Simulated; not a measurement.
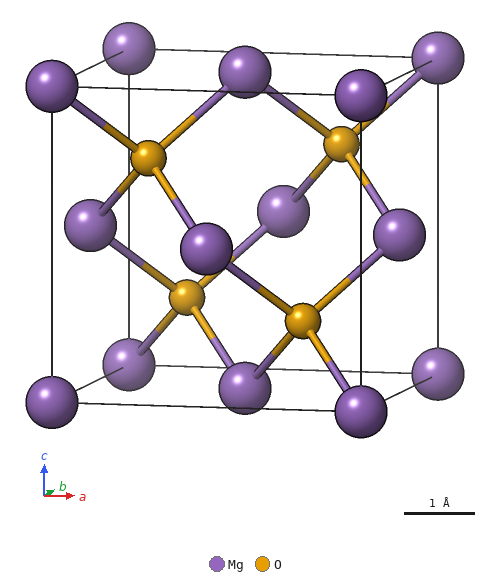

Lattice vibrations of solid MgO (a generated structure), space group F-43m (No. 216), at the zone centre. Style: ball-and-stick. Shown: the conventional cell (4 times the calculation's cell), slightly off an axis. Lengths and directions refer to the drawn axes.

These are results of DFT PBE, scalar-relativistic, plane waves, PAW, not measurements.

Input
```yaml
crystal:
  lattice:
    - [0.0, 2.3062147631, 2.3062147631]
    - [2.3062147631, 0.0, 2.3062147631]
    - [2.3062147631, 2.3062147631, 0.0]
  atoms:
    - { symbol: Mg, position: [0.0, 0.0, 0.0] }
    - { symbol: O, position: [0.25, 0.25, 0.25] }
basis:
  ecutwfc: 420
kpoints:
  mp_grid: { grid: [8, 8, 8] }
hamiltonian:
  xc: pbe
scf:
  occupations: { method: fixed }
output:
  eigenvalues: true
phonons:
  method: dfpt
  dielectric: true
  rigid_motions: translations
  eigenvectors: true
  qmesh: [4, 4, 4]
  temperatures: { t_max: 1000, t_step: 100 }
  qpath:
    path:
      - [[0.0, 0.0, 0.0], [-0.5, -0.5, 0.0], [-0.375, -0.375, 0.25]]
      - [[-0.375, 0.0, 0.375], [0.0, 0.0, 0.0], [0.0, 0.0, 0.5], [-0.5, -0.25, 0.25], [-0.5, -0.5, 0.0]]
    npoints: 8
```

Command:
```bash
dft run input.yaml --threads 1 --pin off --max-ram 2048MiB --backend cpu --events-out ev --progress --plain --runs-dir out
```

Frequencies are those without the non-analytic (LO–TO) term.

Q: List the optical modes.

A: The calculation's cell holds 2 atoms, so there are 3 optical modes, in 1 level. The optical modes span T₂. No level is unstable.

```
level  symmetry  frequency (cm⁻¹)                    activity
    1        T₂               480  infrared- and Raman-active
```

The displacement patterns (one member of each degenerate set):

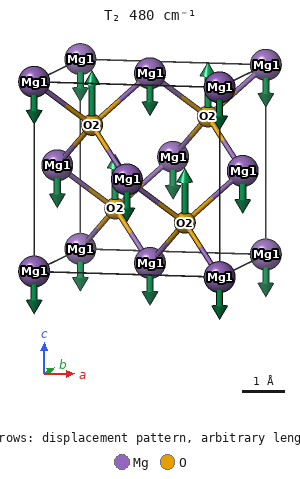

Timing: the PBE phonon run behind this took 2.4 min on one thread of Arm Neoverse V1, with a peak memory of 0.64 GiB. The host was shared with other jobs. The program was a development build.
